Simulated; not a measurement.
**GW calculation, with input and output: CdTe**

System: CdTe (F-43m, 2 atoms in the cell).
Method: DFT, LDA, plane waves, PAW, no spin polarisation.

The structure was built on a prototype by a generator. Some settings of this run were made unusual or wrong on purpose. The geometry comes from this level: r2SCAN. Figures and captions count atoms from 1; the log counts them from 0 in places.

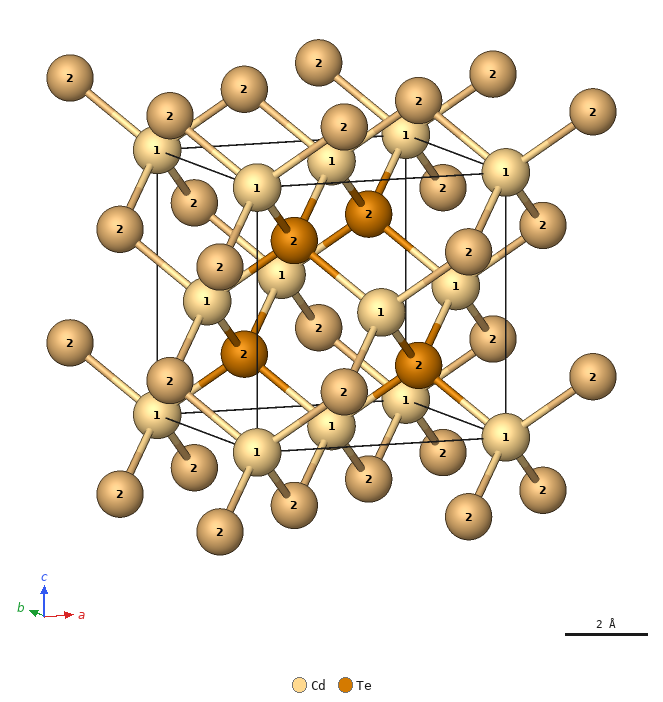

Figure 1. The input geometry (ball-and-stick view of the cell 4 times as large as that of the calculation, set on its symmetry axes, seen slightly off an axis; neighbours outside the cell are drawn fainter; atoms are numbered from 1 in the order of the input). An atom can appear more than once, as a periodic image. Near neighbours in the periodic cell (some may lie outside the picture): Cd has 4 Te at 2.84 Å; Te has 4 Cd at 2.84 Å.

Input:
```yaml
crystal:
  lattice:
    - [0.0, 3.2799551157, 3.2799551157]
    - [3.2799551157, 0.0, 3.2799551157]
    - [3.2799551157, 3.2799551157, 0.0]
  atoms:
    - { symbol: Cd, position: [0.0, 0.0, 0.0] }
    - { symbol: Te, position: [0.25, 0.25, 0.25] }
kpoints:
  mp_grid: { grid: [2, 2, 2] }
hamiltonian:
  xc: lda
scf:
  occupations: { method: fixed }
gw:
  n_empty_bands: 30
  ecut_chi: 10
  qp_bands: [v1, c1]
  qp_kpoints: band_edges
  screening: { model: contour_deformation }
```

Run on 4 threads of Arm Neoverse V2, 24 GiB of memory available, shared host.

Command:
```bash
dft run input.yaml --threads 4 --pin off --max-ram 3686MiB --backend cpu --events-out ev --progress --plain --runs-dir out
```

The program's output:
```
Engine: dft, aarch64-unknown-linux-gnu
Pseudopotentials: kind: paw
Pseudopotential: Cd, paw, valence charge 20, recommended cutoff 420 eV (normal), Cd.paw
Pseudopotential: Te, paw, valence charge 16, recommended cutoff 420 eV (normal), Te.paw
Functional definition: SPW92
  exchange = slater_x
  correlation = pw_c
Crystal: 2 atoms, lattice volume = 70.572 Å³
Basis set: ecut = 420 eV, 1411 PW (Γ)
Bands: 22, of which v1, the nominal top of the filled ones, is band 18 counted from 1 (17 counted from 0)
Symmetry: 24 space group operations
Space group: F-43m (ITA 216), of the structure as read, at distance tolerance 4.1e-5 Å
k-points: 3 of 8
Non-local potential: Cd, projectors of the file, l = 0: 3, l = 1: 2, l = 2: 2, l = 3: 1
Non-local potential: Te, projectors of the file, l = 0: 2, l = 1: 2, l = 2: 2, l = 3: 2
PAW form: soft (Blöchl's): semilocal exchange-correlation on the pseudo side does not see the compensation charge
PAW frozen core: Cd, regenerated for the run's functional, and the local potential with it (the file was generated under x = pbe(κ = 0.804, μ = 0.2195149727645171), c = pbe(β = 0.06672455060314922))
PAW frozen core: Te, regenerated for the run's functional, and the local potential with it (the file was generated under x = pbe(κ = 0.804, μ = 0.2195149727645171), c = pbe(β = 0.06672455060314922))
PAW one-centre angular grid: Cd, 590 points (default); XC on 64 Gauss nodes
PAW one-centre angular grid: Te, 590 points (default); XC on 64 Gauss nodes
Initial density: superposition of atomic densities (neutral atoms: chi_scale 0, normalization atom), corrected by the library's trained network
Initial wavefunctions: pseudopotential atomic-orbital guess
Functional: x = slater, c = lda
SCF iter   1: F=—  HF=-14944.507782 eV  |F-HF|=—  |Δ(HF+E_count)|=         —  Δρ=8.53e-3  dr2=9.95e-2  ethr=1.77e-3  ⟨swp⟩=4.7  Hψ=256  notcnv=0  defer=4
preconditioner: auto → none  [insulator: Δε(μ)=0.357 eV  Ē_g=11.038 eV  n_scr=14 (ndim 8)  ℏωp=18.8 eV  f_vac=0.199  ε∞_Penn≈3.9]
SCF iter   2: F=—  HF=-14944.475584 eV  |F-HF|=—  |Δ(HF+E_count)|=   3.22e-2  Δρ=3.39e-3  dr2=8.75e-3  ethr=2.76e-4  ⟨swp⟩=3.0  Hψ=132  notcnv=0  defer=3
SCF iter   3: F=—  HF=-14944.472442 eV  |F-HF|=—  |Δ(HF+E_count)|=   3.14e-3  Δρ=1.07e-3  dr2=1.03e-3  ethr=2.43e-5  ⟨swp⟩=4.0  Hψ=137  notcnv=0  defer=3
SCF iter   4: F=—  HF=-14944.472246 eV  |F-HF|=—  |Δ(HF+E_count)|=   1.96e-4  Δρ=3.59e-4  dr2=1.39e-4  ethr=2.87e-6  ⟨swp⟩=3.0  Hψ=126  notcnv=0  defer=3
SCF iter   5: F=—  HF=-14944.472227 eV  |F-HF|=—  |Δ(HF+E_count)|=   1.89e-5  Δρ=8.65e-5  dr2=4.88e-6  ethr=3.87e-7  ⟨swp⟩=2.0  Hψ=87  notcnv=0  defer=2
SCF iter   6: F=-14944.472230 eV  HF=-14944.472230 eV  |F-HF|=4.68e-8  |Δ(HF+E_count)|=   2.58e-6  Δρ=9.65e-6  dr2=5.89e-8  ethr=2.78e-10  ⟨swp⟩=4.3  Hψ=257  notcnv=0
SCF 1 converged in 6 iterations: F = -14944.472230 eV  dr2 = 5.89e-8
  greatest PAW one-centre occupation: 1.000 electrons in one spin orbital (limit 2), on the Cd atom at site 0 (counted from 0), in its partial waves of l = 0
```

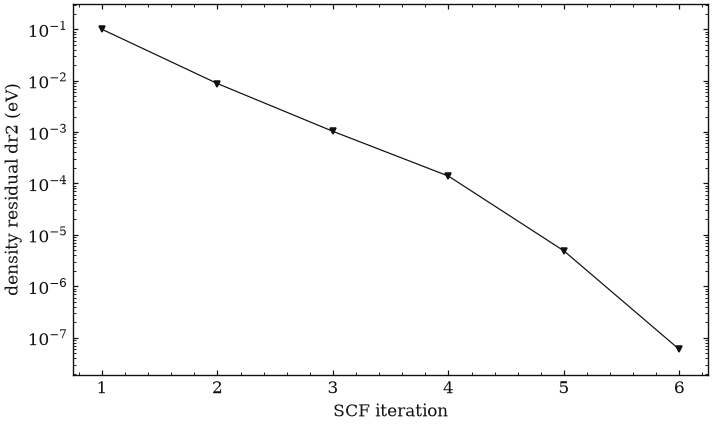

Figure 2. Convergence of the self-consistent field: density residual dr2 against the SCF iteration. The residual falls at every step.

```
NSCF: frozen V_eff on 3 k-points
G₀W₀ screening: q 1/3
G₀W₀ screening: q 2/3
G₀W₀ screening: q 3/3
G₀W₀ self-energy: k 1/3
G₀W₀ self-energy: k 2/3
G₀W₀ self-energy: k 3/3
NSCF: frozen V_eff on 1 k-points
NSCF: frozen V_eff on 1 k-points
SCF converged after 6 iterations
Free energy (F): -14944.472230 eV
Harris-Foulkes:  -14944.472230 eV  (|F-HF|=4.68e-8)
Internal energy: -14944.472230 eV  (E = F + TS)
E sigma→0 (E₀):  -14944.472230 eV
Fermi energy:    6.925582 eV
--- Per-component energies (eV) ---
  E_band       = -807.051848
  E_kinetic    = 688.452072
  E_local      = -5518.251778  (includes V_loc(G=0)·N_el)
  E_nonlocal   = -262.755922
  E_hartree    = 2768.817754
  E_xc         = -298.759377
  E_vxc        = -325.558011  (∫ρ·V_xc dr)
  E_paw        = -8459.050477  (= ΣΔE_a)
  E_vpaw       = -926.568180  (= ΣTr[D̂ρ^β])
  E_aug_tail   = -0.000178  (compensation charges beyond the density's cutoff)
  E_ewald      = -3864.369555
  E_core_change = 1.445230  (= ΣΔE_core)
  E_smearing   = -0.000000  (= −TS)
  E_closure    = 0.000000  (closes the sum)
  Σ components = -14944.472230   (vs F -14944.472230, Δ=0.00e0)
--- Band table (eV) ---
  k-point 0: bands = ["-95.2689", "-56.4120", "-56.4120", "-56.4120", "-28.6560", "-28.6560", "-28.6560", "-28.6480", "-28.6480", "-4.1047", "-1.5855", "-1.5855", "-1.5855", "-1.3728", "-1.3728", "6.9256", "6.9256", "6.9256", "7.1371", "11.2396", "11.2396", "11.2396"]
  k-point 1: bands = ["-95.2689", "-56.4121", "-56.4120", "-56.4120", "-28.6560", "-28.6557", "-28.6557", "-28.6479", "-28.6479", "-3.7380", "-1.5322", "-1.5322", "-1.3638", "-1.3638", "-1.0069", "2.4806", "6.1645", "6.1645", "8.3286", "11.8391", "11.8391", "13.5512"]
  k-point 2: bands = ["-95.2689", "-56.4121", "-56.4120", "-56.4120", "-28.6564", "-28.6554", "-28.6554", "-28.6481", "-28.6476", "-3.6296", "-1.4585", "-1.4455", "-1.4455", "-1.3461", "-0.8631", "2.5487", "5.0992", "5.0992", "9.2104", "9.2972", "15.2783", "15.5663"]
--- G₀W₀: contour deformation, 8 samples at zero and on the imaginary axis and 1 off it, 8 q-points, 30 empty bands' worth ---
  eigenvalues of the whole cell's RPA ε∞ on this k-mesh (on a slab, of 1 + 4πα/V) = 5862.0218, 5862.0218, 5862.0218; static W/v taken at q = 0 is 0.000171
  gw.qp_kpoints: band_edges: 3 of 3 stored k-points solved, in 1 pass; an edge of the gap read off the rows below is read off those points alone
    ik  band        ε_KS         Σx   Σc(E_QP)       V_xc       Z   E_QP_lin       E_QP  E_QP is
     0    18      6.9256   -18.3799     2.9192   -15.8626  0.8095     7.3254     7.3275  root
     0    19      7.1371    -8.5598    -3.9913   -13.8462  0.8200     8.4595     8.4322  root
     1    18      6.1645   -17.2196     2.9701   -14.6317  0.7937     6.5442     6.5467  root
     1    19      8.3286    -7.6228    -3.8886   -12.5875  0.8126     9.4244     9.4046  root
     2    18      5.0992   -15.7884     3.0470   -13.0746  0.7572     5.4314     5.4323  root
     2    19      9.2104    -5.1886    -3.9629    -9.5179  0.8161     9.5784     9.5768  root
```

What the run reported:

| quantity | value |
| --- | --- |
| outcome | converged |
| space group (tolerance 0.01 Å) | F-43m (216) |
| electrons treated | 36 |
| free energy | −14944.4722 eV |
| Fermi energy | 6.926 eV |
| gap on the k-point mesh | 0.21 eV |
| quasiparticle gap on the mesh | 1.10 eV |
| wall time | 0.88 s (CPU time 2.2 s) |
| peak memory | 0.27 GiB |

Some settings of this run were drawn to be unusual or wrong. It converged; results that depend on the unusual settings are not reference values. The GW levels are not extrapolated in basis or mesh. The mesh needn't hold the band edges, so the true gap of this method can differ.
